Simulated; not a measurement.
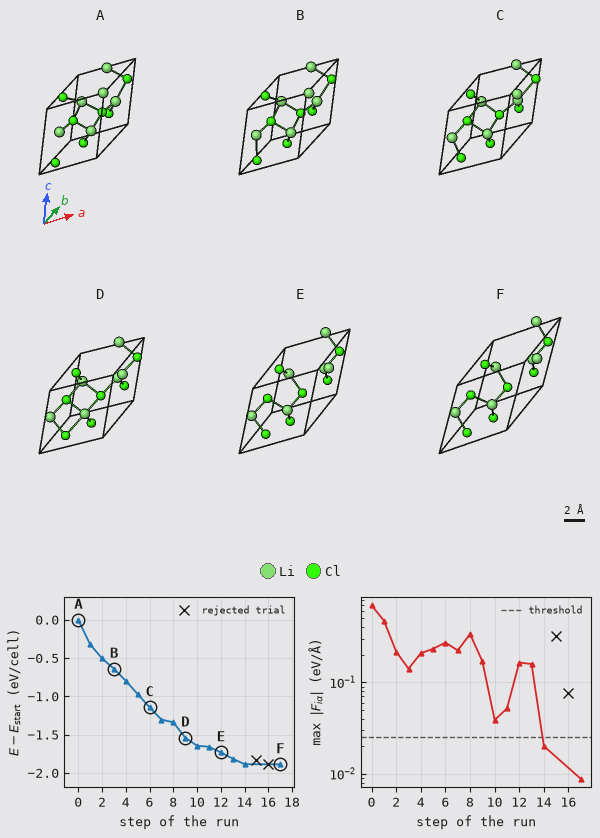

Frames of a relaxation of solid LiCl (a generated structure, set up in P1) (coarse preliminary run), marked on the history of the run. Style: ball-and-stick. Shown: the cell of the calculation, reduced to other axes, from a free direction. Lengths and directions refer to the drawn axes.

Theory: DFT PBE, scalar-relativistic, plane waves, PAW. Set-up: plane-wave cutoff 420 eV; k-point mesh 4 × 4 × 4; occupations gaussian; smearing width 0.1 eV; no spin polarisation; cell and atoms relaxed; force threshold 0.025 eV/Å; at most 60 steps.

Question: Describe the path.

Answer: The run was cut off at its time limit before the program reported convergence, but its last step already meets the force threshold: the largest component is 0.0088 eV/Å against 0.025 eV/Å. The pressure is within 0.01 GPa of its target. A Li atom moves most relative to the cell: 1.46 Å along [3 1 −1]. Largest moves by element: Li 1.46 Å, Cl 1.41 Å. The drawn cell changes as follows: a 6.187 → 7.374 Å (+19.2 %), b 7.050 → 7.377 Å (+4.6 %), c 7.209 → 7.375 Å (+2.3 %), α 76.3° → 55.0°, β 65.2° → 55.1°, γ 64.4° → 55.1°; the volume changes by −2.3 %. Near-neighbour distances that change, for instance: Cl–Li 4.587 → 2.384 Å, Cl–Li 4.567 → 2.384 Å, Cl–Li 2.754 → 4.604 Å, Cl–Li 2.852 → 4.608 Å. New near contacts form: Cl–Li (3.47 → 2.39 Å), Cl–Li (3.51 → 2.38 Å), Cl–Li (3.53 → 2.39 Å), Cl–Li (3.63 → 2.39 Å). Near contacts open: Cl–Li (2.11 → 3.85 Å), Cl–Li (2.23 → 3.85 Å), Cl–Li (2.34 → 3.85 Å), Cl–Li (2.75 → 4.60 Å). Among the angles between lasting bonds that change: Cl–Li–Cl 154.9° → 110.9°, Li–Cl–Li 143.7° → 107.5°, Cl–Li–Cl 142.0° → 107.9°. The space group (tolerance 0.01 Å) goes from P1 (No. 1) to Cmc2_1 (No. 36). The energy falls by 1.886 eV per cell of the calculation in 15 accepted moves (17 points after the start). The largest force component goes from 0.69 to 0.0088 eV/Å. The pressure goes from 1.98 to 0.00 GPa. The line search rejected the trial steps at points 15, 16 of the run, counted from 0. Cost: 9.7 min on 1 thread of Arm Neoverse V2, on a shared host, peak memory 0.69 GiB. From step 0 to 3: a Li atom moves most (0.50 Å), volume +3.1 %, energy −0.638 eV per cell of the calculation. From step 3 to 6: a Li atom moves most (0.59 Å), volume −0.4 %, energy −0.502 eV per cell of the calculation. From step 6 to 9: a Li atom moves most (0.44 Å), volume −6.3 %, energy −0.396 eV per cell of the calculation. From step 9 to 12: a Li atom moves most (0.45 Å), volume −1.1 %, energy −0.193 eV per cell of the calculation. From step 12 to 17: Li and Cl atoms move most (0.13 Å), volume +2.7 %, energy −0.157 eV per cell of the calculation.
